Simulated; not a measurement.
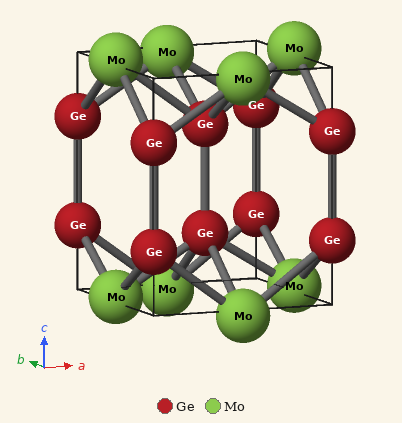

An orthographic ball-and-stick view of the structure, slightly off an axis. The edges of the conventional unit cell are marked. Cell: a = 4.43 Å, b = 4.43 Å, c = 5.48 Å, α = 90.00°, β = 90.00°, γ = 90.00°.

Starting structure: a random cell made by a generator, so it need not be a real form of the compound. Earlier steps of the study may have refined or changed the cell and positions. It was run through an electronic-structure code as a DFT input.

Question: State composition, symmetry and coordination.

Answer: Chemical formula Ge2Mo. The symmetry is that of P4/nmm (No. 129), on a primitive tetragonal lattice. Counting shared atoms by their share gives 4 Ge, 2 Mo, or 6 atoms. Ge is coordinated by four Mo and one Ge (about 2.6 to 2.7 Å to Mo, 2.5 Å to Ge). Mo is coordinated by eight Ge in a cubic arrangement at about 2.6 to 2.7 Å. Some metal-metal contacts may not be counted. The bonds build a three-dimensional framework.

Run with DFT PBE, scalar-relativistic, plane waves, PAW and these settings: wavefunction cutoff 420 eV, an 8×8×8 k-point grid, Gaussian smearing of 0.1 eV, no spin polarisation.

Question: Metal or not?

Answer: No gap: in this calculation bands cross the Fermi level.

Question: Predict the Bader charges.

Answer: Ge -0.14 e; Mo +0.28 e.

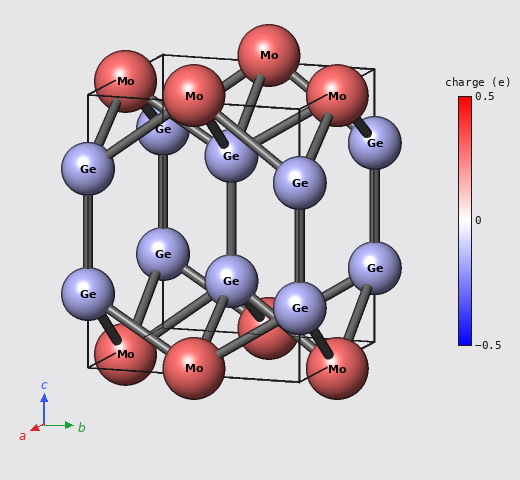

The atoms coloured by those charges. The run's cell of 6 atoms is drawn.

Question: Are forces and stress small enough to call this relaxed?

Answer: Yes. The largest force is 0.01 eV/Å. The pressure is 0.0 GPa, close to zero.

The PBE single point behind this (6 atoms in its input) took 2.3 min on one thread of AMD EPYC 7R43 (Zen 3), with a peak memory of 0.78 GiB. Launch command: `dft run input.yaml --threads 1 --pin off --max-ram 2560MiB --backend cpu --events-out ev --progress --plain --runs-dir out`. The host was shared, and the program was a development build.
